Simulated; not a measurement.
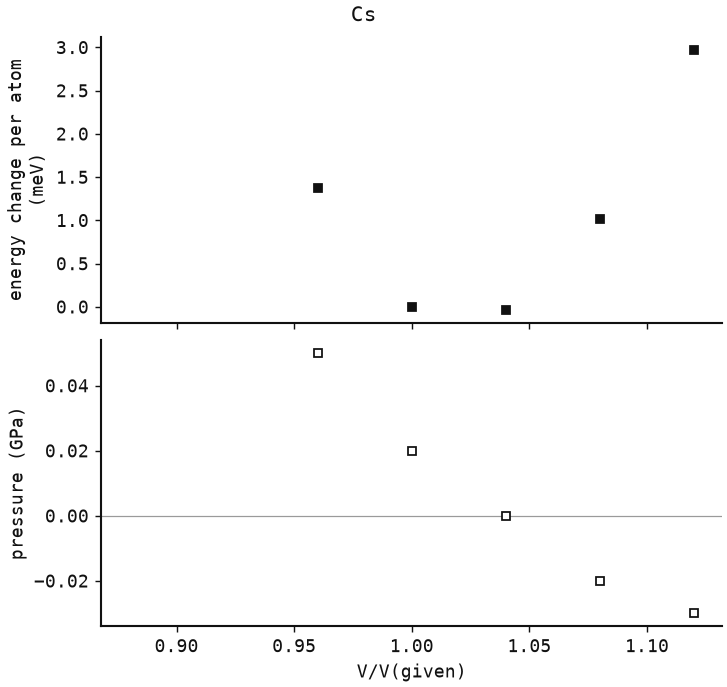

The picture above shows the energy change per atom and pressure against V/V(given) for Cs, space group Fd-3m (No. 227).

The given structure:
```yaml
crystal:
  lattice:
    - [0.00000, 6.03673, 6.03673]
    - [6.03673, 0.00000, 6.03673]
    - [6.03673, 6.03673, 0.00000]
  atoms:
    - { symbol: Cs, position: [0.12500, 0.12500, 0.12500] }
    - { symbol: Cs, position: [0.87500, 0.87500, 0.87500] }
```

Computed with an electronic-structure code: plane-wave DFT, scalar-relativistic PAW made under PBE with cores redone for the functional, no dispersion; the given relaxed cell is scaled uniformly, energy at zero smearing counts from the unscaled cell, pressure at the given Fermi-Dirac smearing is positive in compression. Level: BLYP, no spin polarisation.

- wave cutoff: 420 eV
- smearing width: 0.1 eV
- k mesh: 5×5×5

V(given) is 219.99 Å³/atom.

The points at V/V(given) 0.88 and 0.92 are left out of the plot. What values does the calculation give there?

```tsv
V/V(given)	energy change per atom (meV)	pressure (GPa)
0.88	9.29	0.12
0.92	4.35	0.08
```

Cost: 7 timed runs behind this (BLYP equation of state; inputs of 2 atoms) took 1.2 to 2.2 s of wall time each (median 1.4 s), on 2 threads (processor not recorded). The program was a development build.
